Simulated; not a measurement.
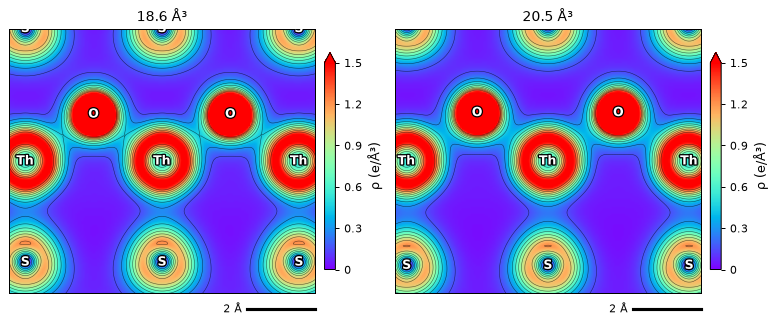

ThSO. The valence pseudo-density of cells scaled evenly to different volumes (given per atom above each panel), on the (010) plane of each (indices in the axes of the cell below), at one length scale and on one colour scale.

A generated structure, not necessarily the stable one; built by placing these elements on a known structure type; volume per atom at fixed shape 19.3970).

These are results of DFT PBE, scalar-relativistic, plane waves, PAW, not measurements.

The largest cell:

```
Th O S
1.0
     4.16298    0.00000    0.00000
     0.00000    4.16298    0.00000
     0.00000    0.00000    7.10429
Th O S
2 2 2
Cartesian
  2.0815 0.0000 1.4197
  0.0000 2.0815 5.6846
  0.0000 0.0000 0.0000
  2.0815 2.0815 0.0000
  2.0815 0.0000 4.5018
  0.0000 2.0815 2.6025
```

| volume (Å³/atom) | Th–O contact in the plane (Å) | ρ at its midpoint (e/Å³) | pressure (GPa) | gap on the mesh (eV) | 
| --- | --- | --- | --- | --- |
| 18.65 | 2.440 | 0.504 | −5.5 | 1.18 | 
| 19.40 | 2.473 | ? | ? | ? | 
| 20.52 | 2.520 | 0.431 | −14.9 | 1.34 | 

**Estimate the missing row, and compare with the calculation.**

Over the known rows ln ρ falls by 1.96 per Å of Th–O distance (the line through the two), which gives 0.472 e/Å³ at 2.473 Å; the calculation gives 0.473 e/Å³. For the pressure, a straight line in volume between the neighbouring rows gives −9.3 GPa; the calculation gives −9.9, lower because pressure rises ever faster on compression. For the gap on the mesh, a straight line in volume between the neighbouring rows gives 1.24 eV; the calculation gives 1.26.

Timing: 3 timed runs behind this (PBE single point; inputs of 6 atoms) took 3.7 to 3.8 s of wall time each, on 4 threads of Arm Neoverse V1. Launch command: `dft run input.yaml --threads 4 --pin off --max-ram 10240MiB --backend cpu --events-out ev --progress --plain --runs-dir out`. The hosts were shared, so the times are rough. The program was a development build.
